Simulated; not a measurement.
**Run report: Bi, geometry relaxation (part 2 of 2)**

Bi (slab, 6 atoms in the cell); DFT PBE+D3(BJ), scalar-relativistic, plane waves, PAW, no spin polarisation; cutoff 420 eV, 9×9×1 k-mesh, Gaussian smearing of 0.1 eV. It belongs to a series of runs on one base structure; here: (0 0 1) slab, atoms relaxed.

Geometry of the input (Å; fractional positions):
```
4.5332  0.0000  0.0000
-2.2666  3.9259  0.0000
0.0000  0.0000  24.4149
Bi 0.3333  0.6667  0.3072
Bi 0.6667  0.3333  0.3745
Bi 0.0000  0.0000  0.4664
Bi 0.3333  0.6667  0.5336
Bi 0.6667  0.3333  0.6255
Bi 0.0000  0.0000  0.6928
```

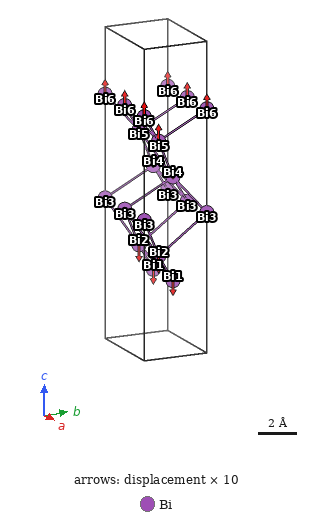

**Figure 1.** The starting structure with the displacements as red arrows, magnified 10 times (ball-and-stick view of the 2 × 1 repeat of the cell, with the vacuum cut short, seen slightly off an axis). Over 4 geometry steps the energy falls by 15.0 meV per cell of the calculation. The largest force component goes from 0.22 to 0.0056 eV/Å. The largest moves, 0.095 Å, are those of Bi2 and Bi5. The cell stays as it was. Among the contacts that change: Bi2–Bi3 3.448 → 3.520 Å, Bi3–Bi4 3.090 → 3.074 Å, Bi1–Bi2 3.090 → 3.084 Å. Among the angles that change: Bi5–Bi4–Bi5 82.2° → 80.2°. (Atoms are counted from 1 in the order of the input.)

```
WARN: The output density's exchange-correlation potential varies sharply where the density is thin. Do not read a vacuum level from v_tot or v_xc, or from such a field of the output density. On a cell that repeats whose density bears no net charge and no dipole along the vacuum's axis use v_es (v_loc + v_h of the components); under efield.dipole_correction with no amplitude use v_es + v_field, which holds any external_charges[].barrier, or the levels of the report's work_function block, which leave it out; under a non-zero efield.amplitude the vacuum is tilted and has no level; on a cell that repeats and bears such a dipole with no correction it is tilted too, and efield.dipole_correction with no amplitude gives each side of its ramp a level where efield: is served; in a cell that repeats whose density bears a net charge (total_charge, or a fill off its count) it is curved and has none; of a slab under crystal.periodic whose density bears no net charge use v_es, which has a level on each side, short of where the two are joined; of another it falls or rises all the way out and has none; of a slab beside external_charges read slab_vacuum_level instead, which it has where they leave it neutral. The grid or the basis barely resolves most such structure, and the values can differ between equally converged runs; as a rule a tighter scf.convergence.dr2_threshold does not remove it. Where the density itself ripples (under the LDA too) a higher basis.ecutwfc lessens it. The files hold the spikes' plane waves up to the density's cutoff. Files: v_tot_of_output_density and the like, and their columns of v_z.tsv (output.write_potential); v_xc_of_output_density and the like, and their columns of v_comp_z.tsv (output.write_potential_components). Measured: with its Gaussian average of σ = 0.25 Å subtracted twice, the exchange-correlation potential is over 0.1 eV at 450 of the grid points where the equally averaged density (valence and model cores) is under 1e-3 e/Å³, and 0.522 eV at the most among them, at an averaged density of 4.3e-8 e/Å³. The input density's (outcome.potential() and, of a run that writes arrays, v_tot and v_xc) is over 0.1 eV, so measured, at 21 points of its own thin density, 0.149 eV at the most. See output.write_potential in the manual, Limitations
SCF converged after 3 iterations
Free energy (F): -74381.077080 eV
Harris-Foulkes:  -74381.077080 eV  (|F-HF|=4.45e-9)
Internal energy: -74381.074209 eV  (E = F + TS)
E sigma→0 (E₀):  -74381.075644 eV
Entropy (-TS):   -0.002871 eV (-0.479 meV/atom)
Fermi energy:    2.577526 eV
Dipole field:    D = -0.000031 V/Å  (p = -0.000075 e·Å, saw-weighted, corrected)
Work function:   Φ+ = 4.1269 eV   Φ− = 4.1261 eV
Levels:          The Fermi level and band energies are counted from a zero that moves with the ramp; work functions are not
--- Per-component energies (eV) ---
  E_band       = -1284.747095
  E_kinetic    = 1812.890524
  E_local      = -54992.203816  (includes V_loc(G=0)·N_el)
  E_nonlocal   = 3356.164422
  E_hartree    = 25558.621456
  E_xc         = -904.978225
  E_vxc        = -861.905870  (∫ρ·V_xc dr)
  E_paw        = -63979.590237  (= ΣΔE_a)
  E_vpaw       = -1716.931891  (= ΣTr[D̂ρ^β])
  E_aug_tail   = -0.002624  (compensation charges beyond the density's cutoff)
  E_efield     = 0.000000  (sawtooth field / dipole correction)
  E_vefield    = 0.000000  (∫n·V_field dr)
  E_ewald      = 14770.165175
  E_disp       = -2.140883  (pairwise vdW)
  E_smearing   = -0.002871  (= −TS)
  E_closure    = 0.000000  (closes the sum)
  Σ components = -74381.077080   (vs F -74381.077080, Δ=0.00e0)
--- Forces (eV/Å), atoms counted from 1 ---
  atom   1  Bi     0.00000000     0.00000000     0.00290594
  atom   2  Bi     0.00000000    -0.00000000    -0.00007680
  atom   3  Bi     0.00000000     0.00000000    -0.00563107
  atom   4  Bi     0.00000000    -0.00000000     0.00564267
  atom   5  Bi     0.00000000     0.00000000     0.00006713
  atom   6  Bi     0.00000000    -0.00000000    -0.00290355
  max |Σ_I F_I| component: 4.33e-6 eV/Å
--- Band table (eV; the first three rows and the last of 12) ---
  k-point 0: bands = ["-20.2548", "-20.2548", "-20.1984", "-20.1984", "-20.1736", "-20.1736", "-20.1171", "-20.1171", "-20.1002", "-20.0849", "-20.0849", "-20.0775", "-20.0775", "-20.0632", "-20.0528", "-19.9602", "-19.9496", "-19.9496", "-19.9134", "-19.9134", "-19.9108", "-19.9108", "-19.9066", "-19.9057", "-19.8754", "-19.8754", "-19.8220", "-19.8220", "-19.8056", "-19.8056", "-10.2279", "-9.7801", "-9.3290", "-6.8317", "-5.9406", "-5.1300", "1.3011", "1.5787", "1.5787", "1.6216", "1.8575", "1.8575", "2.0831", "2.0831", "2.2813", "2.3152", "3.7658", "3.7658", "3.8330", "4.5656", "4.5656", "4.6782", "5.3066", "5.3066"]
  k-point 1: bands = ["-20.2535", "-20.2449", "-20.1973", "-20.1901", "-20.1728", "-20.1670", "-20.1164", "-20.1108", "-20.0968", "-20.0829", "-20.0798", "-20.0775", "-20.0730", "-20.0594", "-20.0514", "-19.9633", "-19.9538", "-19.9504", "-19.9166", "-19.9152", "-19.9149", "-19.9138", "-19.9075", "-19.9068", "-19.8843", "-19.8759", "-19.8318", "-19.8226", "-19.8165", "-19.8062", "-10.1245", "-9.6827", "-9.2397", "-6.8330", "-6.0125", "-5.3056", "0.4864", "0.8101", "1.1987", "1.2353", "1.6224", "1.6514", "2.0253", "2.2712", "2.5044", "2.9718", "3.6296", "3.7756", "3.9627", "4.6970", "4.7752", "5.1928", "5.5308", "5.6042"]
  k-point 2: bands = ["-20.2500", "-20.2167", "-20.1945", "-20.1707", "-20.1667", "-20.1481", "-20.1178", "-20.0935", "-20.0860", "-20.0803", "-20.0744", "-20.0661", "-20.0605", "-20.0497", "-20.0443", "-19.9755", "-19.9661", "-19.9506", "-19.9266", "-19.9262", "-19.9257", "-19.9239", "-19.9101", "-19.9072", "-19.9052", "-19.8773", "-19.8583", "-19.8463", "-19.8242", "-19.8078", "-9.8204", "-9.4000", "-8.9866", "-6.8798", "-6.2548", "-5.7827", "-0.6153", "0.0332", "0.6991", "0.7727", "1.2218", "1.2458", "1.6213", "1.7557", "2.2060", "3.0948", "3.8744", "4.2305", "4.3503", "5.0798", "5.1837", "5.4254", "6.0503", "6.3759"]
  k-point 11: bands = ["-20.2224", "-20.1851", "-20.1851", "-20.1125", "-20.1125", "-20.0696", "-20.0668", "-20.0668", "-20.0490", "-20.0490", "-20.0485", "-20.0441", "-20.0441", "-20.0439", "-20.0216", "-20.0215", "-19.9888", "-19.9838", "-19.9838", "-19.9687", "-19.9687", "-19.9417", "-19.9417", "-19.9287", "-19.9267", "-19.9133", "-19.9132", "-19.8701", "-19.8352", "-19.8352", "-7.9230", "-7.9230", "-7.8988", "-7.8796", "-7.7196", "-7.7196", "-1.2907", "-1.1035", "-1.1035", "-0.0324", "-0.0324", "0.1280", "1.1975", "1.1975", "1.2383", "3.8950", "3.8950", "4.0428", "5.4932", "5.4932", "5.7767", "7.0273", "7.0273", "7.4923"]
--- Relaxed structure (5 steps of the walk, 5 accepted, 0 SCFs on fresh bases) ---
  F+E_penalty+E_count = -74381.07707962 eV   max|allowed force component| = 5.642e-3 eV/Å
  atoms:
    - { symbol: Bi, position: [0.3333333333333333, 0.6666666666666666, 0.3037372293860839] }
    - { symbol: Bi, position: [0.6666666666666665, 0.3333333333333333, 0.37056920955266187] }
    - { symbol: Bi, position: [3.566088617294065e-19, 2.016813335262869e-34, 0.4669640182308216] }
    - { symbol: Bi, position: [0.3333333333333333, 0.6666666666666666, 0.5330356765135416] }
    - { symbol: Bi, position: [0.6666666666666665, 0.3333333333333333, 0.6294309496751985] }
    - { symbol: Bi, position: [2.0646038231703036e-18, 3.6520673908814117e-34, 0.6962629166416928] }
```

**Trajectory as extended XYZ (Å, eV, eV/Å), 5 frames, from step=1 to step=5**
```
6
Lattice="4.5332 0.0000 0.0000 -2.2666 3.9259 0.0000 0.0000 0.0000 24.4149" Properties=species:S:1:pos:R:3:forces:R:3 step=1 energy=-74381.06208
Bi    0.0000    2.6172    7.5000    0.0000   0.0000   0.0173
Bi    2.2666    1.3086    9.1423    0.0000   0.0000  -0.1492
Bi    0.0000    0.0000   11.3863    0.0000   0.0000   0.2151
Bi    0.0000    2.6172   13.0286    0.0000   0.0000  -0.2151
Bi    2.2666    1.3086   15.2726    0.0000   0.0000   0.1493
Bi    0.0000    0.0000   16.9149    0.0000   0.0000  -0.0173
6
Lattice="4.5332 0.0000 0.0000 -2.2666 3.9259 0.0000 0.0000 0.0000 24.4149" Properties=species:S:1:pos:R:3:forces:R:3 step=2 energy=-74381.07488
Bi    0.0000    2.6172    7.4406    0.0000   0.0000   0.0089
Bi    2.2666    1.3086    9.0738    0.0000   0.0000  -0.0282
Bi    0.0000    0.0000   11.4138    0.0000   0.0000  -0.1292
Bi    0.0000    2.6172   13.0010    0.0000   0.0000   0.1292
Bi    2.2666    1.3086   15.3411    0.0000   0.0000   0.0282
Bi    0.0000    0.0000   16.9743    0.0000   0.0000  -0.0088
6
Lattice="4.5332 0.0000 0.0000 -2.2666 3.9259 0.0000 0.0000 0.0000 24.4149" Properties=species:S:1:pos:R:3:forces:R:3 step=3 energy=-74381.07658
Bi    0.0000    2.6172    7.4055    0.0000   0.0000  -0.0111
Bi    2.2666    1.3086    9.0345    0.0000   0.0000   0.0242
Bi    0.0000    0.0000   11.3949    0.0000   0.0000   0.0509
Bi    0.0000    2.6172   13.0199    0.0000   0.0000  -0.0509
Bi    2.2666    1.3086   15.3804    0.0000   0.0000  -0.0243
Bi    0.0000    0.0000   17.0094    0.0000   0.0000   0.0111
6
Lattice="4.5332 0.0000 0.0000 -2.2666 3.9259 0.0000 0.0000 0.0000 24.4149" Properties=species:S:1:pos:R:3:forces:R:3 step=4 energy=-74381.07708
Bi    0.0000    2.6172    7.4157    0.0000   0.0000   0.0029
Bi    2.2666    1.3086    9.0474    0.0000   0.0000  -0.0001
Bi    0.0000    0.0000   11.4009    0.0000   0.0000  -0.0056
Bi    0.0000    2.6172   13.0140    0.0000   0.0000   0.0056
Bi    2.2666    1.3086   15.3675    0.0000   0.0000   0.0001
Bi    0.0000    0.0000   16.9992    0.0000   0.0000  -0.0029
6
Lattice="4.5332 0.0000 0.0000 -2.2666 3.9259 0.0000 0.0000 0.0000 24.4149" Properties=species:S:1:pos:R:3:forces:R:3 step=5 energy=-74381.07708
Bi    0.0000    2.6172    7.4157    0.0000   0.0000   0.0029
Bi    2.2666    1.3086    9.0474    0.0000   0.0000  -0.0001
Bi    0.0000    0.0000   11.4009    0.0000   0.0000  -0.0056
Bi    0.0000    2.6172   13.0140    0.0000   0.0000   0.0056
Bi    2.2666    1.3086   15.3675    0.0000   0.0000   0.0001
Bi    0.0000    0.0000   16.9992    0.0000   0.0000  -0.0029
```

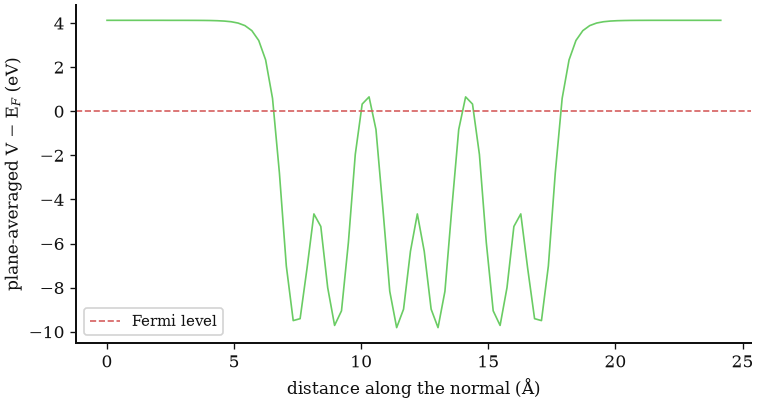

**Figure 2.** Plane average of the electrostatic potential energy of an electron across the cell, from the Fermi level. The vacuum level lies 4.13 eV above the Fermi level.

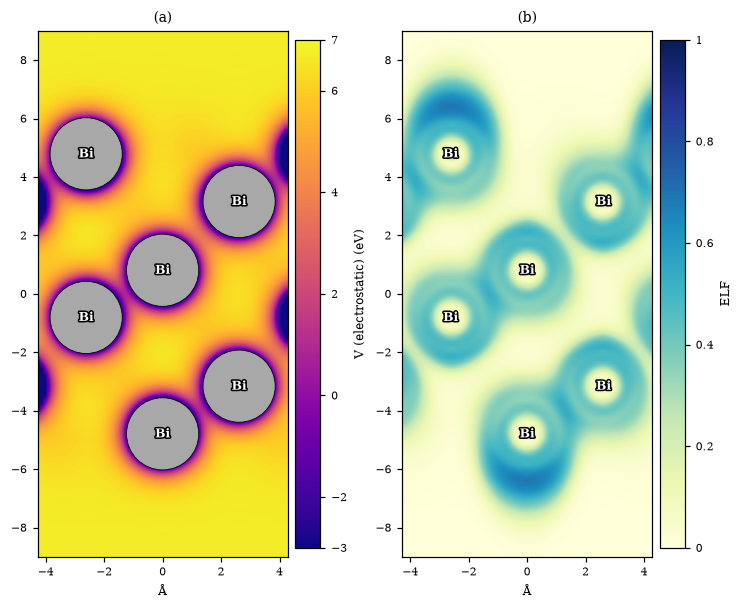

**Figure 3.** (a) electrostatic potential (local pseudopotential plus Hartree) felt by an electron; (b) ELF on the (110) plane of the calculation cell, a cut from vacuum to vacuum. Grey discs, where drawn, cover atomic cores. Atoms in the plane: Bi. Bi–Bi (3.07 Å): the ELF is about 0.50 at the midpoint, which marks nearly free electrons, as in a simple metal. The plotted fields are those of the smooth pseudo-waves, so they aren't physical inside the PAW spheres.

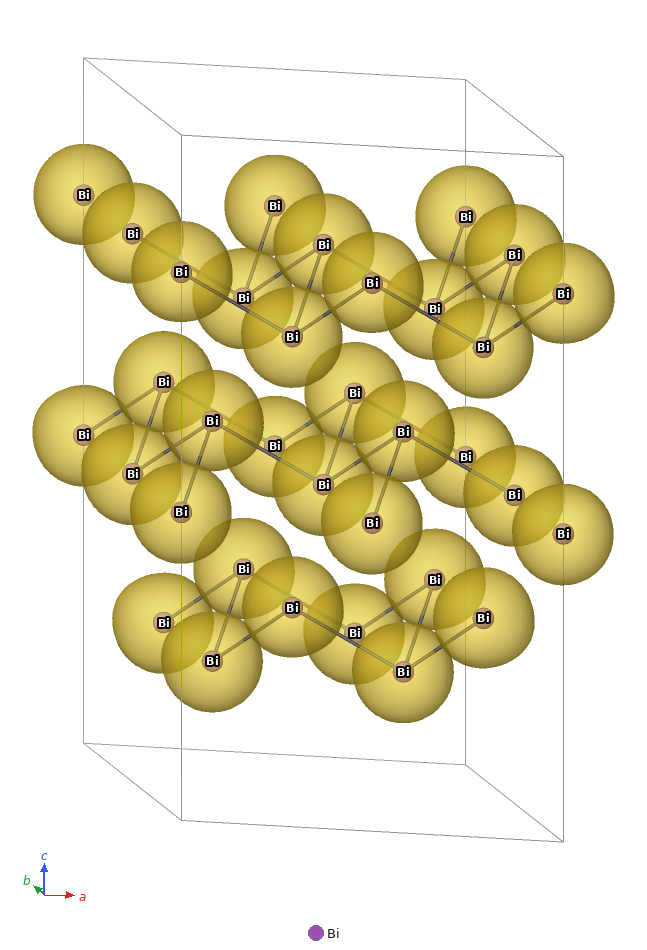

**Figure 4.** Isosurface of the valence charge density (pseudo) at 0.4 e/Å³ (yellow), seen slightly off an axis. Sticks mark near contacts. At this value the density breaks into separate islands; it holds about 75 % of the electrons treated as valence (semicore included). It is pinched off along the Bi–Bi (3.07 Å) contacts. On the grid the lowest density along these lines, outside the cores, is 0.29 e/Å³ (Bi–Bi, 3.07 Å).

**Key numbers**

- outcome: converged
- electrons treated: 90
- free energy: −74381.0771 eV
- work function, top face: 4.13 eV
- work function, bottom face: 4.13 eV
- Fermi energy: 2.578 eV
- gap on the k-point mesh: none (metallic)
- final volume: 434.50 Å³
- work function (upper face): 4.13 eV
- largest force (length of the vector) at the end: 0.006 eV/Å
- wall time: 22 s (CPU time 2.7 min)
- peak memory: 1.4 GiB

The program warns: the exchange-correlation potential is rough where the density is thin. Spin–orbit coupling is left out, which matters for Bi.

Hardware used: 8 threads of Intel Xeon Platinum 8559C (Emerald Rapids). The host was shared, and the program was a development build.
